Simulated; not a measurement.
Single-point calculation, with input and output: Rb$_{3}$Sb

Rb$_{3}$Sb (4 atoms in the cell), set up with DFT, PBEsol, plane waves, PAW.

The structure was built on a prototype by a generator. The geometry comes from this level: r2SCAN.

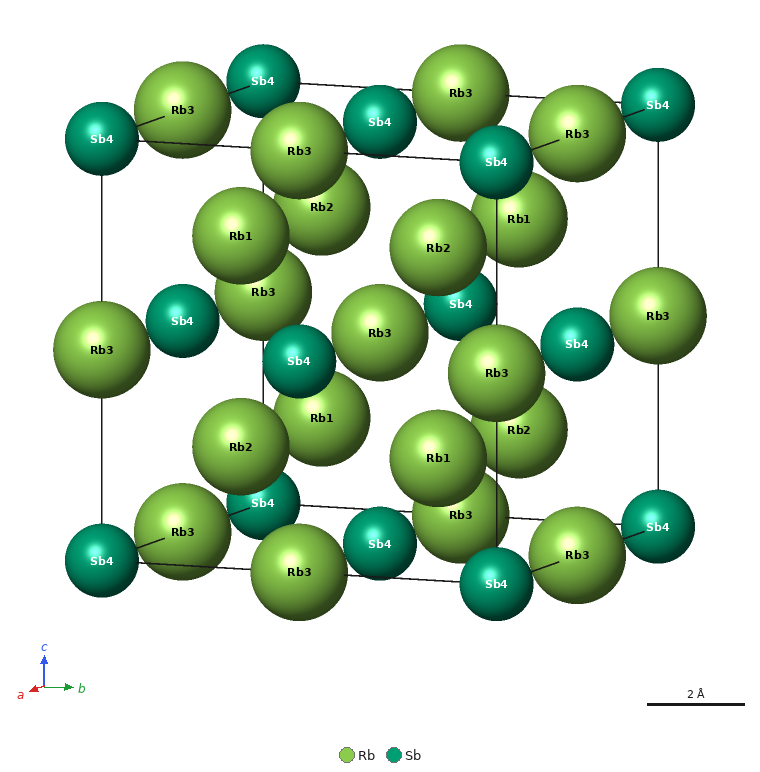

Fig. 1: The input geometry (spheres-only view of the cell 4 times as large as that of the calculation, set on its symmetry axes, seen slightly off an axis; atoms are numbered from 1 in the order of the input). An atom can appear more than once, as a periodic image.

Input file:
```yaml
crystal:
  lattice:
    - [0.0, 4.4181594765, 4.4181594765]
    - [4.4181594765, 0.0, 4.4181594765]
    - [4.4181594765, 4.4181594765, 0.0]
  atoms:
    - { symbol: Rb, position: [0.25, 0.25, 0.25] }
    - { symbol: Rb, position: [0.75, 0.75, 0.75] }
    - { symbol: Rb, position: [0.5, 0.5, 0.5] }
    - { symbol: Sb, position: [0.0, 0.0, 0.0] }
kpoints:
  mp_grid: { grid: [2, 2, 2] }
hamiltonian:
  xc: pbesol
scf:
  occupations: { method: fixed }
output:
  optics:
    e_range: [0, 15]
    de: 0.1
    sigma: -0.1
    scissors: 0.3
    scheme: fermi_dirac
    bands: { spectra_wanted_up_to: 15 }
```

Machine: 4 threads of Arm Neoverse V2, 24 GiB of memory available, shared host.

Launched with:
```bash
dft run input.yaml --threads 4 --pin off --max-ram 3686MiB --backend cpu --events-out ev --progress --plain --runs-dir out
```

Log:
```
Error: invalid value for `output.optics.sigma`: must be finite and > 0; got -0.1 eV
```

What the run reported:

| quantity | value |
| --- | --- |
| outcome | refused by the program |
| space group (tolerance 0.01 Å) | Fm-3m (225) |

What went wrong:

Some settings of this run were drawn to be unusual or wrong. The program refused the input: “invalid value for `output.optics.sigma`: must be finite and > 0; got -0.1 eV”

Timing: the run behind this (4 atoms in its input) lasted 0.1 s of wall time on 4 threads of Arm Neoverse V2. The machine was shared, so the time is rough. The program was a development build.
